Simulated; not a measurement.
**Band-structure calculation of CdHgTe2 (part 2 of 2)**

The same run, continued: CdHgTe2 (4 atoms in the cell); DFT, HSE06, plane waves, PAW, no spin polarisation; cutoff 420 eV, 4×4×4 k-mesh, Fermi–Dirac smearing of 0.02 eV. The structure was built on a prototype by a generator; it need not be a known phase. The geometry comes from this level: r2SCAN.

Geometry of the input (Å; fractional positions):
```
2.3233  1.3414  7.5697
-2.3233  1.3414  7.5697
0.0000  -2.6827  7.5697
Cd 1.0003  0.0003  0.0003
Hg 0.5000  0.5000  0.5000
Te 0.3745  0.3745  0.3745
Te 0.8751  0.8751  0.8751
```

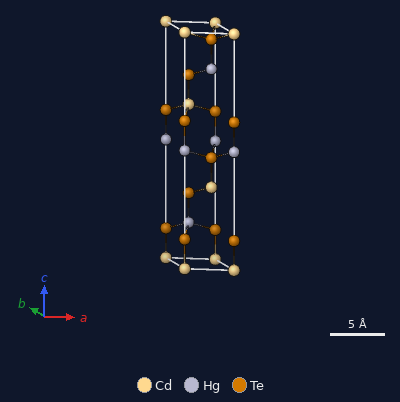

Fig. 1: The structure (ball-and-stick view of the cell 3 times as large as that of the calculation, set on its symmetry axes, seen slightly off an axis). An atom can appear more than once, as a periodic image.

## Output, continued
```
  k-point 1: bands = ["-112.2694", "-100.4960", "-60.2163", "-60.2138", "-60.2137", "-59.4661", "-59.4652", "-59.4650", "-31.5963", "-31.5961", "-31.5808", "-31.5781", "-31.5781", "-31.4890", "-31.4759", "-31.4758", "-31.4538", "-31.4537", "-5.0946", "-4.7690", "-2.6850", "-2.6362", "-2.5384", "-2.5153", "-2.3858", "-0.8378", "-0.8126", "-0.5677", "-0.5112", "-0.4062", "2.1662", "4.3326", "4.4710", "5.6695", "6.2557", "6.2823", "9.6130", "10.5326", "11.6231", "12.5937", "13.2931"]
  k-point 2: bands = ["-112.2694", "-100.4960", "-60.2163", "-60.2137", "-60.2136", "-59.4661", "-59.4651", "-59.4648", "-31.5964", "-31.5961", "-31.5808", "-31.5781", "-31.5780", "-31.4889", "-31.4759", "-31.4758", "-31.4538", "-31.4535", "-4.8027", "-4.7584", "-2.6519", "-2.5876", "-2.5221", "-2.5045", "-2.2039", "-0.7746", "-0.7019", "-0.5208", "-0.4867", "-0.2501", "1.9303", "2.6632", "4.6979", "4.8646", "5.3834", "5.5719", "10.1201", "10.5319", "12.0211", "12.1552", "13.8818"]
  k-point 12: bands = ["-112.2694", "-100.4960", "-60.2163", "-60.2138", "-60.2138", "-59.4661", "-59.4653", "-59.4653", "-31.5962", "-31.5962", "-31.5809", "-31.5781", "-31.5781", "-31.4891", "-31.4758", "-31.4758", "-31.4538", "-31.4538", "-5.1613", "-4.9941", "-2.7223", "-2.7223", "-2.5417", "-2.5183", "-2.5183", "-0.9160", "-0.9160", "-0.7473", "-0.5176", "-0.5176", "3.5661", "4.3195", "6.3342", "6.3342", "6.6922", "6.6922", "8.7494", "9.5166", "12.7804", "12.8078", "12.8078"]
```

## File bands.tsv
```
# k_distance	band_0	band_1	band_2	band_3	band_4	band_5	band_6	band_7	band_8	band_9	band_10	band_11	band_12	band_13	band_14	band_15	band_16	band_17	band_18	band_19	band_20	band_21	band_22	band_23	band_24	band_25	band_26	band_27	band_28	band_29	band_30	band_31	band_32	band_33	band_34	band_35	band_36	band_37	band_38	band_39	band_40
# fermi_ev = 7.307969
# lock_threshold_ev = 1e-6
# [0, 0, 0] at k_distance = 0.000000
# [-0.5, -0.5, -0.5] at k_distance = 0.415021
# [-0.5, -0.1876003826, -0.8123996174] at k_distance = 1.259874
# [-0.1876003826, 0.1876003826, -0.5] at k_distance = 1.553417
# [0, 0, -0.5] at k_distance = 2.060763
# [0, 0.3438001913, -0.3438001913] at k_distance = 2.546416
# [-0.3438001913, 0, -0.6561998087] at k_distance = 2.827407
# [-0.5, 0, -0.5] at k_distance = 3.249834
# levels_relative_to = fermi_ev
# free_energy_ev = -36045.139692
# largest_residual_norms_ev = 5.783e-6 4.167e-5 5.567e-5 5.936e-5 6.088e-5 5.667e-5 6.494e-5 6.524e-5 6.108e-5 7.302e-5 6.970e-5 6.148e-5 6.179e-5 7.040e-5 6.172e-5 6.400e-5 6.260e-5 7.030e-5 6.996e-4 6.122e-4 1.794e-3 1.706e-3 1.778e-3 2.575e-3 2.227e-3 1.409e-3 1.354e-3 1.391e-3 2.322e-3 1.905e-3 6.808e-4 6.569e-4 7.478e-4 7.518e-4 8.917e-4 8.950e-4 8.215e-4 9.076e-4 1.115e-3 1.445e-3 1.706e-3
0.000000	-119.577424	-107.804008	-67.524299	-67.521761	-67.521761	-66.774096	-66.773242	-66.773242	-38.904181	-38.904181	-38.888844	-38.886108	-38.886108	-38.797043	-38.783804	-38.783804	-38.761775	-38.761775	-12.627462	-12.148730	-10.031228	-10.031228	-9.827134	-9.827134	-9.791685	-8.220565	-8.220565	-7.824803	-7.824803	-7.821044	-5.336590	-1.222556	-1.222556	-0.289538	-0.283841	-0.283841	0.263564	1.827671	4.966154	4.966154	4.989165
0.415021	-119.577403	-107.803985	-67.524272	-67.521754	-67.521754	-66.774074	-66.773237	-66.773237	-38.904177	-38.904177	-38.888843	-38.886100	-38.886100	-38.797039	-38.783794	-38.783794	-38.761773	-38.761773	-12.469282	-12.302084	-10.030260	-10.030260	-9.849629	-9.826293	-9.826293	-8.223944	-8.223944	-8.055243	-7.825606	-7.825606	-3.741917	-2.988470	-0.973810	-0.973810	-0.615742	-0.615742	1.441444	2.208590	5.472415	5.499809	5.499809
1.259874	-119.577412	-107.803999	-67.524312	-67.521691	-67.521518	-66.774119	-66.773092	-66.772691	-38.904255	-38.904173	-38.888758	-38.886070	-38.885981	-38.796897	-38.783863	-38.783758	-38.761623	-38.761577	-12.077540	-12.032267	-9.961541	-9.852956	-9.845157	-9.832393	-9.423129	-8.088077	-7.890744	-7.865081	-7.839760	-7.403076	-5.577618	-4.770488	-2.990645	-2.840484	-1.891238	-1.813931	2.897598	3.593770	5.047500	5.233870	6.597338
1.553417	-119.577412	-107.803999	-67.524312	-67.521691	-67.521518	-66.774119	-66.773092	-66.772691	-38.904255	-38.904173	-38.888758	-38.886070	-38.885981	-38.796897	-38.783863	-38.783758	-38.761623	-38.761577	-12.077540	-12.032267	-9.961541	-9.852956	-9.845157	-9.832393	-9.423129	-8.088077	-7.890744	-7.865081	-7.839760	-7.403076	-5.577618	-4.770488	-2.990645	-2.840484	-1.891238	-1.813931	2.897598	3.593770	5.047500	5.233870	6.597338
2.060763	-119.577408	-107.803994	-67.524314	-67.521688	-67.521541	-66.774117	-66.773088	-66.772762	-38.904370	-38.904041	-38.888762	-38.886057	-38.886014	-38.796910	-38.783864	-38.783760	-38.761752	-38.761472	-12.110627	-12.066327	-9.959869	-9.895614	-9.830098	-9.812511	-9.511873	-8.082616	-8.009912	-7.828788	-7.794649	-7.558026	-5.377683	-4.644753	-2.610031	-2.443378	-1.924540	-1.736043	2.812172	3.223909	4.713155	4.847220	6.573835
2.546416	-119.577412	-107.803999	-67.524317	-67.521689	-67.521514	-66.774122	-66.773091	-66.772686	-38.904247	-38.904177	-38.888759	-38.886071	-38.885982	-38.796897	-38.783865	-38.783760	-38.761609	-38.761584	-12.077425	-12.029458	-9.961292	-9.850069	-9.846192	-9.833640	-9.420480	-8.087539	-7.882354	-7.869407	-7.841590	-7.396759	-5.577633	-4.758557	-3.102793	-2.779329	-1.942716	-1.806795	2.925355	3.763124	5.030288	5.219548	6.164410
2.827407	-119.577412	-107.803999	-67.524317	-67.521689	-67.521514	-66.774122	-66.773091	-66.772686	-38.904247	-38.904177	-38.888759	-38.886071	-38.885982	-38.796897	-38.783865	-38.783760	-38.761609	-38.761584	-12.077425	-12.029458	-9.961292	-9.850069	-9.846192	-9.833640	-9.420480	-8.087539	-7.882354	-7.869407	-7.841590	-7.396759	-5.577633	-4.758557	-3.102793	-2.779329	-1.942716	-1.806795	2.925355	3.763124	5.030288	5.219548	6.164410
3.249834	-119.577394	-107.803978	-67.524309	-67.521683	-67.521528	-66.774115	-66.773085	-66.772755	-38.904367	-38.904032	-38.888760	-38.886050	-38.886011	-38.796906	-38.783856	-38.783756	-38.761749	-38.761463	-12.160192	-12.015739	-9.961013	-9.890341	-9.833884	-9.812630	-9.487686	-8.076502	-7.982884	-7.852620	-7.793282	-7.509768	-5.649711	-4.974877	-2.375411	-2.349374	-1.176436	-1.156453	1.574165	2.838629	2.994876	5.665873	5.670650
```

## File v_z.tsv
```
# z_ang	v_es[eV]	v_tot[eV]
# format = dft-planar-average/11
# xc	hse06
# density_cutoff_ev	1680
# datasets	Cd=:simpson_from_first_knot:soft:fock:shift=0	Hg=:simpson_from_first_knot:soft:fock:shift=0	Te=:simpson_from_first_knot:soft:fock:shift=0
# lattice	2.323320373	1.341369643	7.569717656
# lattice	-2.323320373	1.341369643	7.569717656
# lattice	0.000000000	-2.682739286	7.569717656
# sites	4
# site	48	2.323320373	1.341369643	7.577250568
# site	80	0.000000000	0.000000000	11.354239185
# site	52	0.000000000	0.000000000	8.505557171
# site	52	0.000000000	0.000000000	19.873688423
0.000000	6.264314e0	-1.055948e0
0.250970	6.150739e0	-1.089583e0
0.501940	6.328991e0	-8.062482e-1
0.752911	6.696747e0	-3.274985e-1
1.003881	7.040420e0	1.213052e-1
1.254851	7.233274e0	4.082153e-1
1.505821	7.361217e0	6.075819e-1
1.756792	7.563957e0	8.334779e-1
2.007762	7.815125e0	1.041731e0
2.258732	7.964864e0	1.085415e0
2.509702	7.936162e0	9.086986e-1
2.760672	7.727813e0	5.405494e-1
3.011643	7.334086e0	-7.007761e-4
3.262613	6.777537e0	-6.756024e-1
3.513583	6.140753e0	-1.387113e0
3.764553	5.557350e0	-1.992663e0
4.015523	5.164642e0	-2.351779e0
4.266494	5.058841e0	-2.377282e0
4.517464	5.270115e0	-2.059165e0
4.768434	5.727370e0	-1.480561e0
5.019404	6.238528e0	-8.408026e-1
5.270375	6.665761e0	-2.871771e-1
5.521345	7.045609e0	2.043136e-1
5.772315	7.443574e0	6.735709e-1
6.023285	7.793968e0	1.034628e0
6.274255	8.044901e0	1.232894e0
6.525226	8.217686e0	1.301794e0
6.776196	8.271516e0	1.231464e0
7.027166	8.123884e0	9.648140e-1
7.278136	7.743630e0	4.836704e-1
7.529107	7.201283e0	-1.270199e-1
7.780077	6.651675e0	-7.000354e-1
```

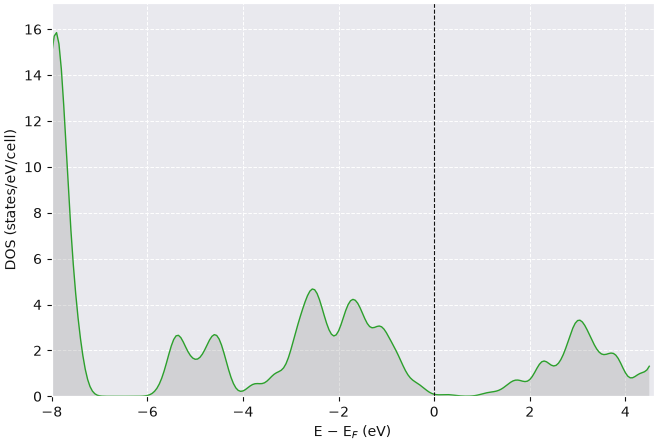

Fig. 2: Density of states (the curve is built from the levels of the k mesh with Gaussians 0.4 eV wide, which also blur the band edges), with energies from the Fermi level. Small ripples come from the finite k-point mesh.

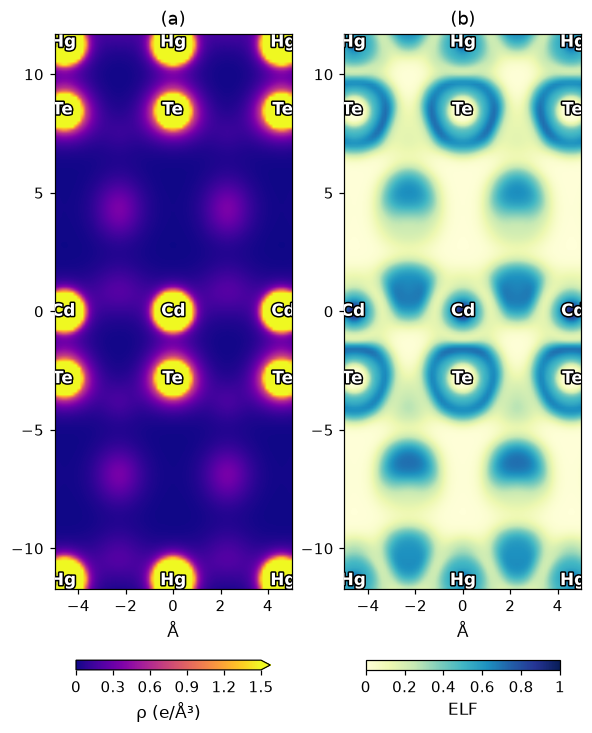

Fig. 3: (a) valence pseudo-density; (b) ELF on the (010) plane of the conventional cell. The section cuts through Cd, Hg and Te sites. Cd–Te (2.84 Å): the density is about 0.34 e/Å³ at the midpoint; the ELF peaks at about 0.70 in the valence shell of Te, 1.2 Å from its nucleus, and drops to about 0.15 between the two atoms. Hg–Te (2.85 Å): the density is about 0.35 e/Å³ at the midpoint; the ELF peaks at about 0.65 in the valence shell of Te, 1.2 Å from its nucleus, and drops to about 0.20 between the two atoms. Away from the nuclei the density in this plane falls to 0.005 e/Å³ at its lowest. The strong features right at Cd and Hg lie inside the PAW spheres (semicore, d or f shells) and say nothing about bonding. The fields are those of the smooth PAW valence density.

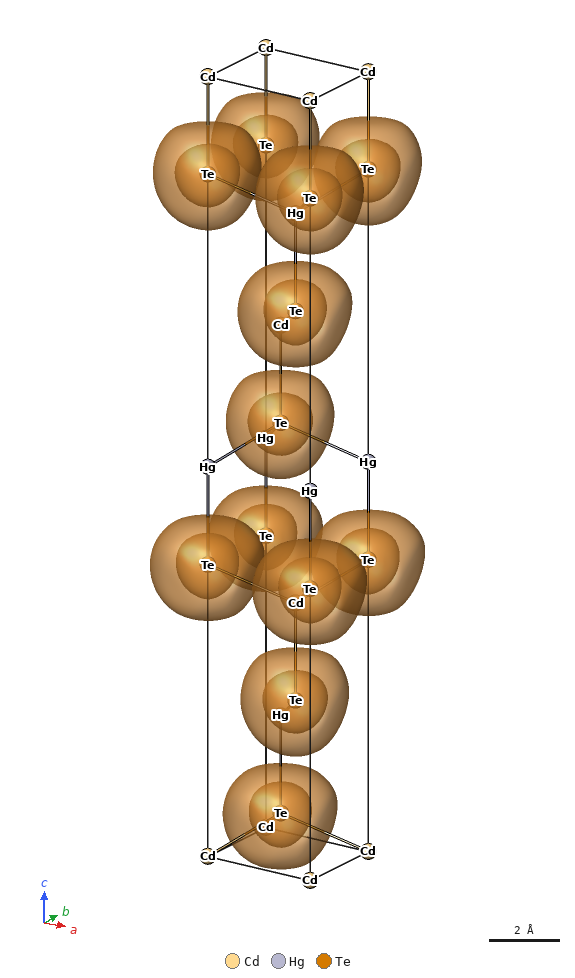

Fig. 4: Isosurface of the electron localisation function at 0.5 (orange), seen slightly off an axis. Core shells and regions of very low density are left out. Sticks mark near contacts. The outline is the cell set on symmetry axes. Values along some short contacts: Cd–Te (2.84 Å): the ELF is about 0.50 at the midpoint. Hg–Te (2.85 Å): the ELF peaks at about 0.65 in the valence shell of Te, 1.2 Å from its nucleus, and drops to about 0.20 between the two atoms.

## Results in brief

| quantity | value |
| --- | --- |
| outcome | converged |
| space group (tolerance 0.01 Å) | R3m (160) |
| electrons treated | 72 |
| free energy | −36045.1397 eV |
| Fermi energy | 7.308 eV |
| band gap | 0.55 eV |
| pressure | 0.05 GPa |
| largest force (length of the vector) | 0.050 eV/Å |
| wall time | 6.3 min (CPU time 11 min) |
| peak memory | 1.7 GiB |

## Notes

Warnings of the run: the exchange loop's threshold is looser than advised for the stress; the SCF threshold is looser than advised for the printed stress. Spin–orbit coupling is left out, which matters for Hg.

Hardware: 2 threads of Arm Neoverse V1. The host was shared, and the program was a development build.
